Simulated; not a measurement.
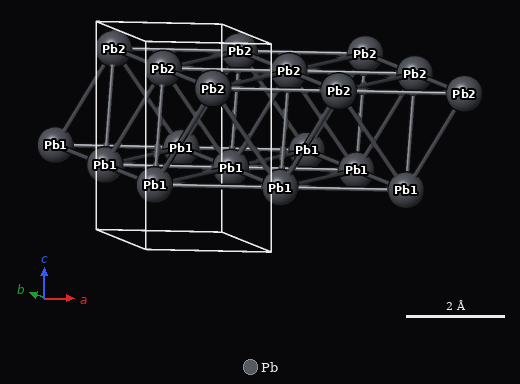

Fig. 1: The starting structure (ball-and-stick view of the cell of the calculation, repeated 3 × 3 × 1, seen slightly off an axis; atoms are numbered from 1 in the order of the input). An atom can appear more than once, as a periodic image.

# Pb: geometry relaxation

- system: Pb (2 atoms in the cell)
- method: DFT, PBEsol, PAW with the program's default frozen-core files, scalar-relativistic, no spin polarisation

Its volume is 0.43 times that of the source entry. It belongs to a series of runs on one base structure; here: shape and atoms relaxed at 0.43 of the volume. Figures and captions count atoms from 1; the log counts them from 0 in places.

Output:
```
Engine: dft, aarch64-unknown-linux-gnu
Pseudopotentials: kind: paw
Pseudopotential: Pb, paw, valence charge 14, recommended cutoff 420 eV (normal), Pb.paw
Functional definition: PBEsol
  exchange = pbesol_x
  correlation = pbesol_c
Crystal: 2 atoms, lattice volume = 25.624 Å³
Basis set: ecut = 420 eV, 537 PW (Γ), exchange–correlation on 36×36×60 points (8 copies of the dense FFT grid, shifted against one another)
Bands: 18, of which v1, the nominal top of the filled ones, is band 14 counted from 1 (13 counted from 0)
Symmetry: 24 space group operations
Space group: P63/mmc (ITA 194), of the structure as read, at distance tolerance 2.9e-5 Å
k-points: 120 of 1568
Non-local potential: Pb, projectors of the file, l = 0: 2, l = 1: 2, l = 2: 2, l = 3: 2
PAW form: soft (Blöchl's): semilocal exchange-correlation on the pseudo side does not see the compensation charge
PAW frozen core: Pb, regenerated for the run's functional, and the local potential with it (the file was generated under x = pbe(κ = 0.804, μ = 0.2195149727645171), c = pbe(β = 0.06672455060314922))
PAW one-centre angular grid: Pb, 590 points (default); XC on 64 Gauss nodes
Initial density: superposition of atomic densities (neutral atoms: chi_scale 0, normalization atom), corrected by the library's trained network
Initial wavefunctions: pseudopotential atomic-orbital guess
Functional: x = pbesol(κ = 0.804, μ = 0.12345679012345678), c = pbesol(β = 0.046)
SCF iter   1: F=—  HF=-23494.754524 eV  |F-HF|=—  |Δ(HF+E_count)|=         —  Δρ=2.01e-2  dr2=5.11e-2  ethr=1.77e-3  ⟨swp⟩=8.3  Hψ=14119  notcnv=0
preconditioner: auto → none  [metal: Δε(μ)=0.109 eV  Ē_g=21.959 eV  σ=0.050 eV  W_gap=0.49  n_scr=2 (ndim 8)  ℏωp=38.8 eV  f_vac=0.000  D(μ)=0.37/eV (n_scr^D=2)  sad-step TF]
SCF iter   2: F=—  HF=-23494.745070 eV  |F-HF|=—  |Δ(HF+E_count)|=   9.45e-3  Δρ=1.21e-2  dr2=1.92e-2  ethr=1.83e-4  ⟨swp⟩=2.8  Hψ=4674  notcnv=0  defer=34
SCF iter   3: F=—  HF=-23494.737273 eV  |F-HF|=—  |Δ(HF+E_count)|=   7.80e-3  Δρ=2.02e-3  dr2=6.75e-4  ethr=6.84e-5  ⟨swp⟩=2.4  Hψ=4438  notcnv=0  defer=31
SCF iter   4: F=—  HF=-23494.737418 eV  |F-HF|=—  |Δ(HF+E_count)|=   1.45e-4  Δρ=4.63e-4  dr2=4.23e-5  ethr=2.41e-6  ⟨swp⟩=3.9  Hψ=5519  notcnv=0  defer=31
SCF iter   5: F=—  HF=-23494.737403 eV  |F-HF|=—  |Δ(HF+E_count)|=   1.58e-5  Δρ=1.11e-4  dr2=2.42e-6  ethr=1.51e-7  ⟨swp⟩=3.1  Hψ=4469  notcnv=0  defer=31
SCF iter   6: F=—  HF=-23494.737402 eV  |F-HF|=—  |Δ(HF+E_count)|=   5.82e-7  Δρ=2.28e-5  dr2=1.01e-7  ethr=3.57e-10  ⟨swp⟩=7.8  Hψ=16491  notcnv=0
SCF iter   7: F=-23494.737402 eV  HF=-23494.737402 eV  |F-HF|=3.46e-10  |Δ(HF+E_count)|=   4.93e-8  Δρ=1.43e-6  dr2=3.89e-10  ethr=3.57e-10  ⟨swp⟩=6.8  Hψ=10940  notcnv=0
SCF 1 converged in 7 iterations: F = -23494.737402 eV  dr2 = 3.89e-10
  Residual-converged pass: ⟨swp⟩=1.0  Hψ=2644  notcnv=0  max |occ|·‖R‖ = 4.7e-6 eV (tolerance 6.7e-6 eV)  dr2=3.89e-10  dr2_onsite=1.17e-10  max |Δocc| = 2.1e-9
  greatest PAW one-centre occupation: 0.981 electrons in one spin orbital (limit 2), on the Pb atom at site 1 (counted from 0), in its partial waves of l = 2
relax step   1: F+E_penalty+E_count = -23494.73740194 eV  Δ(F+E_penalty+E_count) = +0.000e0 eV  max|allowed force component| = 3.146e-16 eV/Å  Δτ_max = 0.0000 Å  P = +327.031 GPa  Ω = 25.624 Å³  fix = [volume]  reactions: volume +327.031 GPa  (7 SCF iters, dr2 threshold 1.00e-7 eV, accepted)
Basis set: ecut = 420 eV, 525 PW (Γ), exchange–correlation on 36×36×60 points (8 copies of the dense FFT grid, shifted against one another)
Initial density: handed on by an earlier stage of this run
Initial wavefunctions: those handed on with the density
iter 1 solved again at ethr=4.19e-7 eV; its pass at ethr=3.10e-3 eV (dr2=1.17e-4 eV) is discarded
SCF iter   1: F=—  HF=-23494.731225 eV  |F-HF|=—  |Δ(HF+E_count)|=         —  Δρ=1.19e-3  dr2=1.14e-4  ethr=4.19e-7  ⟨swp⟩=5.5  Hψ=22558  notcnv=0
preconditioner: auto → none  [metal: Δε(μ)=0.029 eV  Ē_g=22.036 eV  σ=0.050 eV  W_gap=0.14  n_scr=8 (ndim 8)  ℏωp=38.8 eV  f_vac=0.000  D(μ)=0.72/eV (n_scr^D=2)]
SCF iter   2: F=—  HF=-23494.731228 eV  |F-HF|=—  |Δ(HF+E_count)|=   3.20e-6  Δρ=5.80e-4  dr2=2.53e-5  ethr=4.07e-7  ⟨swp⟩=1.1  Hψ=2199  notcnv=0
SCF iter   3: F=-23494.731236 eV  HF=-23494.731236 eV  |F-HF|=7.86e-9  |Δ(HF+E_count)|=   7.92e-6  Δρ=3.19e-5  dr2=1.05e-7  ethr=7.14e-10  ⟨swp⟩=8.8  Hψ=16243  notcnv=0
SCF 2 converged in 3 iterations: F = -23494.731236 eV  dr2 = 1.05e-7
relax step   2: F+E_penalty+E_count = -23494.73123631 eV  Δ(F+E_penalty+E_count) = +6.166e-3 eV  max|allowed force component| = 2.776e-16 eV/Å  Δτ_max = 0.0000 Å  P = +327.083 GPa  Ω = 25.624 Å³  energy of the carried Pulay correction = +3.053e-6 eV  fix = [volume]  (3 SCF iters, dr2 threshold 2.00e-7 eV, rejected (line search))
iter 1 solved again at ethr=1.44e-7 eV; its pass at ethr=3.10e-3 eV (dr2=4.04e-5 eV) is discarded
SCF iter   1: F=—  HF=-23494.742790 eV  |F-HF|=—  |Δ(HF+E_count)|=         —  Δρ=7.10e-4  dr2=4.39e-5  ethr=1.44e-7  ⟨swp⟩=5.3  Hψ=21643  notcnv=0
preconditioner: auto → none  [metal: Δε(μ)=0.067 eV  Ē_g=22.031 eV  σ=0.050 eV  W_gap=0.31  n_scr=2 (ndim 8)  ℏωp=38.8 eV  f_vac=0.000  D(μ)=0.56/eV (n_scr^D=2)]
SCF iter   2: F=—  HF=-23494.742784 eV  |F-HF|=—  |Δ(HF+E_count)|=   5.88e-6  Δρ=3.43e-4  dr2=9.65e-6  ethr=1.44e-7  ⟨swp⟩=1.2  Hψ=2207  notcnv=0
SCF iter   3: F=—  HF=-23494.742784 eV  |F-HF|=—  |Δ(HF+E_count)|=   5.30e-7  Δρ=1.79e-5  dr2=3.88e-8  ethr=3.45e-8  ⟨swp⟩=2.3  Hψ=3442  notcnv=0
SCF iter   4: F=—  HF=-23494.742783 eV  |F-HF|=—  |Δ(HF+E_count)|=   9.43e-7  Δρ=2.43e-6  dr2=8.93e-10  ethr=1.32e-11  ⟨swp⟩=10.5  Hψ=16093  notcnv=0
SCF iter   5: F=-23494.742783 eV  HF=-23494.742783 eV  |F-HF|=7.28e-12  |Δ(HF+E_count)|=  4.11e-10  Δρ=6.90e-7  dr2=5.51e-11  ethr=3.19e-12  ⟨swp⟩=4.7  Hψ=11472  notcnv=0
SCF 3 converged in 5 iterations: F = -23494.742783 eV  dr2 = 5.51e-11
relax step   3: F+E_penalty+E_count = -23494.74278329 eV  Δ(F+E_penalty+E_count) = -5.381e-3 eV  max|allowed force component| = 2.961e-16 eV/Å  Δτ_max = 0.0000 Å  P = +326.963 GPa  Ω = 25.624 Å³  energy of the carried Pulay correction = +1.424e-6 eV  fix = [volume]  reactions: volume +326.963 GPa  (5 SCF iters, accepted)
iter 1 solved again at ethr=1.32e-8 eV; its pass at ethr=3.10e-3 eV (dr2=3.70e-6 eV) is discarded
SCF iter   1: F=—  HF=-23494.743016 eV  |F-HF|=—  |Δ(HF+E_count)|=         —  Δρ=8.28e-5  dr2=5.29e-7  ethr=1.32e-8  ⟨swp⟩=4.7  Hψ=18074  notcnv=0
preconditioner: auto → none  [metal: Δε(μ)=0.005 eV  Ē_g=22.032 eV  σ=0.050 eV  W_gap=0.03  n_scr=2 (ndim 8)  ℏωp=38.8 eV  f_vac=0.000  D(μ)=0.53/eV (n_scr^D=2)]
SCF iter   2: F=-23494.743010 eV  HF=-23494.743010 eV  |F-HF|=3.67e-8  |Δ(HF+E_count)|=   5.59e-6  Δρ=4.04e-5  dr2=1.17e-7  ethr=7.14e-10  ⟨swp⟩=7.0  Hψ=14009  notcnv=0
SCF 4 converged in 2 iterations: F = -23494.743010 eV  dr2 = 1.17e-7
relax step   4: F+E_penalty+E_count = -23494.74301024 eV  Δ(F+E_penalty+E_count) = -2.270e-4 eV  max|allowed force component| = 1.665e-16 eV/Å  Δτ_max = 0.0000 Å  P = +326.958 GPa  Ω = 25.624 Å³  energy of the carried Pulay correction = +1.201e-6 eV  fix = [volume]  reactions: volume +326.958 GPa  (2 SCF iters, dr2 threshold 2.00e-7 eV, accepted)
Initial wavefunctions: pseudopotential atomic-orbital guess (no wavefunctions were taken with the density)
iter 1 solved again at ethr=3.12e-8 eV; its pass at ethr=3.10e-3 eV (dr2=8.72e-6 eV) is discarded
SCF iter   1: F=—  HF=-23494.743019 eV  |F-HF|=—  |Δ(HF+E_count)|=         —  Δρ=4.67e-5  dr2=1.21e-7  ethr=3.12e-8  ⟨swp⟩=8.5  Hψ=27010  notcnv=0
SCF iter   2: F=—  HF=-23494.743013 eV  |F-HF|=—  |Δ(HF+E_count)|=   5.70e-6  Δρ=2.38e-5  dr2=3.09e-8  ethr=4.31e-10  ⟨swp⟩=3.9  Hψ=5094  notcnv=0
SCF iter   3: F=-23494.743013 eV  HF=-23494.743013 eV  |F-HF|=2.18e-11  |Δ(HF+E_count)|=   2.58e-8  Δρ=3.69e-7  dr2=2.26e-11  ethr=1.32e-11  ⟨swp⟩=8.0  Hψ=15075  notcnv=0
SCF 5 converged in 3 iterations: F = -23494.743013 eV  dr2 = 2.26e-11
relax step   5: F+E_penalty+E_count = -23494.74301300 eV  Δ(F+E_penalty+E_count) = -2.760e-6 eV  max|allowed force component| = 2.961e-16 eV/Å  Δτ_max = 0.0000 Å  P = +326.959 GPa  Ω = 25.624 Å³  fix = [volume]  reactions: volume +326.959 GPa  stress off target by 1.34e-1 GPa on what of the cell is left free  SCF on the basis re-selected at this cell (its energy is not comparable with the rows above)  (3 SCF iters)
```

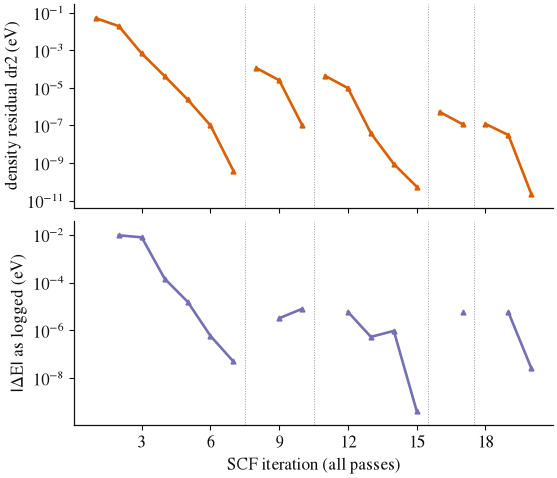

Fig. 2: Convergence of the self-consistent field: density residual dr2 and size of the energy change against the SCF iteration. The dotted lines part the SCF passes of the relaxation: geometry steps, rejected trials and re-solves on a re-selected basis. The 5 passes take 2 to 7 iterations each, 20 in all.

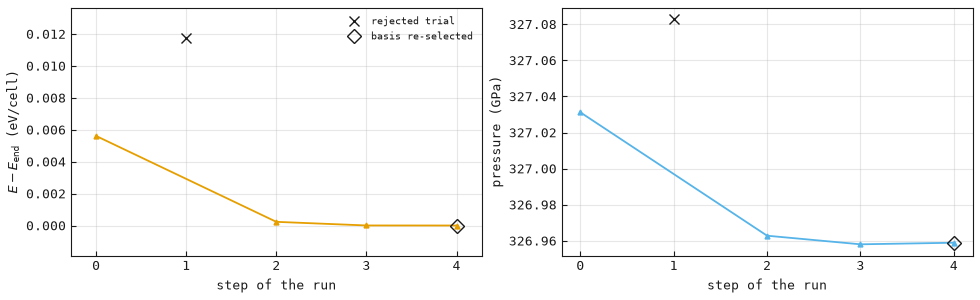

Fig. 3: Progress of the relaxation, step by step (the first geometry is step 0 here and step 1 in the log).

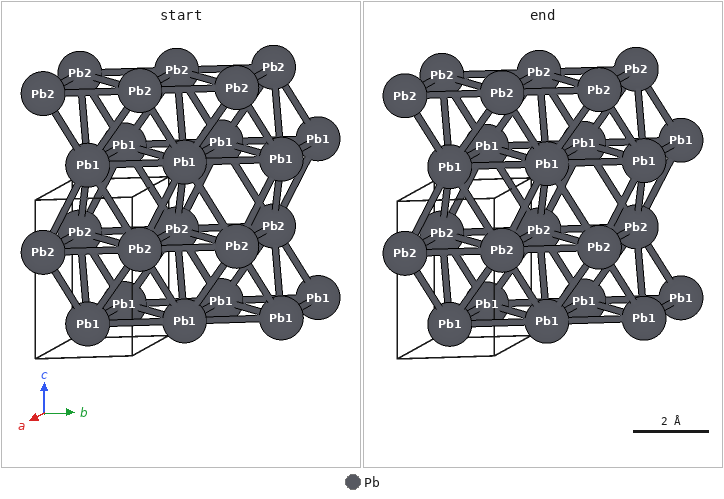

Fig. 4: Before (left) and after (right) the relaxation, at one scale (ball-and-stick view of the cell of the calculation, repeated 2 × 3 × 2, seen slightly off an axis). The atoms keep their places relative to the cell (all moves are under 0.005 Å). The drawn cell changes at constant volume: a = b 2.609 → 2.618 Å (+0.4 %), c 4.348 → 4.316 Å (−0.7 %). Distances before and after: Pb1–Pb2 2.645 → 2.635 Å, Pb1–Pb1 2.609 → 2.618 Å. The space group stays P6_3/mmc (No. 194). After 3 geometry steps the energy has fallen by 5.6 meV per cell of the calculation. All forces vanish by symmetry, so only the cell relaxes. The pressure goes from 327.03 to 326.96 GPa. The line search rejected the trial step at point 1 (counted from 0) and went back. A last SCF at the same geometry on a re-selected plane-wave basis shifts the energy by next to nothing (0.0 meV per cell of the calculation). (Atoms are counted from 1 in the order of the input.)

```
basis re-selected at this cell: Δ(F+E_penalty+E_count) = -2.760e-6 eV, ΔP = +0.001 GPa vs the last step (what re-selecting the basis moved, of the pressure what is left beyond the Pulay correction that the steps carried, after the strain that the cell walked since its last selection, with what the two solves' SCF thresholds leave and, on support functions, any second-order correction that the steps lacked; it is no measure of the basis error at this ecutwfc). This SCF's stress stands 1.34e-1 GPa from its target on what of the cell is left free (relax.cell.stress_tol is 6.80e-1 GPa) and its largest allowed force component is 2.96e-16 eV/Å (relax.f_tol is 5.00e-3 eV/Å): within both
SCF converged after 3 iterations
Free energy (F): -23494.743013 eV
Harris-Foulkes:  -23494.743013 eV  (|F-HF|=2.18e-11)
Internal energy: -23494.738735 eV  (E = F + TS)
E sigma→0 (E₀):  -23494.740874 eV
Entropy (-TS):   -0.004278 eV (-2.139 meV/atom)
Fermi energy:    31.716664 eV
--- Per-component energies (eV) ---
  E_band       = 416.384233
  E_kinetic    = 643.336586
  E_local      = -810.675626  (includes V_loc(G=0)·N_el)
  E_nonlocal   = 711.193562
  E_hartree    = 423.605672
  E_xc         = -461.712771
  E_vxc        = -296.002548  (∫ρ·V_xc dr)
  E_paw        = -20517.059435  (= ΣΔE_a)
  E_vpaw       = -678.679336  (= ΣTr[D̂ρ^β])
  E_aug_tail   = 0.000086  (compensation charges beyond the density's cutoff)
  E_ewald      = -3483.551043
  E_core_change = 0.124233  (= ΣΔE_core)
  E_smearing   = -0.004278  (= −TS)
  E_closure    = 0.000000  (closes the sum)
  Σ components = -23494.743013   (vs F -23494.743013, Δ=0.00e0)
--- Forces (eV/Å), atoms counted from 1 ---
  atom   1  Pb     0.00000000    -0.00000000    -0.00000000
  atom   2  Pb     0.00000000     0.00000000     0.00000000
  max |Σ_I F_I| component: 7.40e-17 eV/Å
--- Stress (GPa, compression-positive) ---
      326.891724       0.000000       0.000000
       -0.000000     326.891724       0.000000
        0.000000       0.000000     327.093298
  P = ⅓ Tr σ = 326.9589 GPa (3269.589 kbar)
--- Relaxed structure (4 steps of the walk, 3 accepted, 1 SCFs on fresh bases) ---
  F+E_penalty+E_count = -23494.74301300 eV   max|allowed force component| = 2.961e-16 eV/Å   (the final SCF, on the basis selected at the relaxed cell)
  cell:  # Å, volume = 25.6238 Å³
    - [2.6182545474168317, 0.0, 0.0]
    - [-1.3091272737084159, 2.267474951637104, 0.0]
    - [0.0, 0.0, 4.316076176019102]
  atoms:
    - { symbol: Pb, position: [0.33333333333333326, 0.6666666666666665, 0.24999999999999997] }
    - { symbol: Pb, position: [0.6666666666666666, 0.33333333333333326, 0.75] }
```

Trajectory as extended XYZ (Å, eV, eV/Å), 5 frames, from step=1 to step=5:
```
2
Lattice="2.6087 0.0000 0.0000 -1.3044 2.2592 0.0000 0.0000 0.0000 4.3477" Properties=species:S:1:pos:R:3:forces:R:3 step=1 energy=-23494.73740 pressure_GPa=327.03
Pb    0.0000    1.5061    1.0869    0.0000   0.0000   0.0000
Pb    1.3044    0.7531    3.2608    0.0000   0.0000   0.0000
2
Lattice="2.6332 0.0000 0.0000 -1.3166 2.2804 0.0000 0.0000 0.0000 4.2674" Properties=species:S:1:pos:R:3:forces:R:3 step=2 energy=-23494.73124 pressure_GPa=327.08 accepted=F
Pb    0.0000    1.5203    1.0668    0.0000   0.0000   0.0000
Pb    1.3166    0.7601    3.2005    0.0000   0.0000   0.0000
2
Lattice="2.6200 0.0000 0.0000 -1.3100 2.2690 0.0000 0.0000 0.0000 4.3102" Properties=species:S:1:pos:R:3:forces:R:3 step=3 energy=-23494.74278 pressure_GPa=326.96
Pb    0.0000    1.5127    1.0776    0.0000   0.0000   0.0000
Pb    1.3100    0.7563    3.2327    0.0000   0.0000   0.0000
2
Lattice="2.6183 0.0000 0.0000 -1.3091 2.2675 0.0000 0.0000 0.0000 4.3161" Properties=species:S:1:pos:R:3:forces:R:3 step=4 energy=-23494.74301 pressure_GPa=326.96
Pb    0.0000    1.5116    1.0790    0.0000   0.0000   0.0000
Pb    1.3091    0.7558    3.2371    0.0000   0.0000   0.0000
2
Lattice="2.6183 0.0000 0.0000 -1.3091 2.2675 0.0000 0.0000 0.0000 4.3161" Properties=species:S:1:pos:R:3:forces:R:3 step=5 energy=-23494.74301 pressure_GPa=326.96
Pb    0.0000    1.5116    1.0790    0.0000   0.0000   0.0000
Pb    1.3091    0.7558    3.2371    0.0000   0.0000   0.0000
```

The run was set up as follows.

Input file:
```yaml
crystal:
  lattice:
    - [2.608719237, 0.0, 0.0]
    - [-1.3043596185, 2.2592171306, 0.0]
    - [0.0, 0.0, 4.347685818]
  atoms:
    - { symbol: Pb, position: [0.3333333333, 0.6666666667, 0.25] }
    - { symbol: Pb, position: [0.6666666667, 0.3333333333, 0.75] }
kpoints:
  mp_grid: { grid: [14, 14, 8] }
scf:
  occupations: { method: fermi_dirac, width: 0.05 }
hamiltonian:
  xc: pbesol
  pseudopotentials: { kind: paw }
output:
  forces: true
  stress: true
relax:
  f_tol: 0.005
  max_steps: 30
  cell: { stress_tol: 0.68, fix: [volume] }
```

Launch command:
```bash
dft run input.yaml --threads 1 --pin off --max-ram 2048MiB --backend cpu --events-out ev --progress --plain --runs-dir out
```

Results in brief:

- outcome: converged
- space group (tolerance 0.01 Å): P6₃/mmc (194)
- electrons treated: 28
- free energy: −23494.7430 eV
- Fermi energy: 31.717 eV
- pressure: 326.96 GPa
- final volume: 25.62 Å³
- largest force (length of the vector) at the end: under 0.001 eV/Å
- final cell: a = 2.618 Å, b = 2.618 Å, c = 4.316 Å, α = 90.00°, β = 90.00°, γ = 120.00°
- hardware: 1 thread of Arm Neoverse V2, 112 GiB of memory available, shared host
- wall time: 14 s
- peak memory: 0.33 GiB

Remarks:

Spin–orbit coupling is left out, which matters for Pb. The cell is under a pressure of 327 GPa at this level, so it is not at its volume of zero pressure.
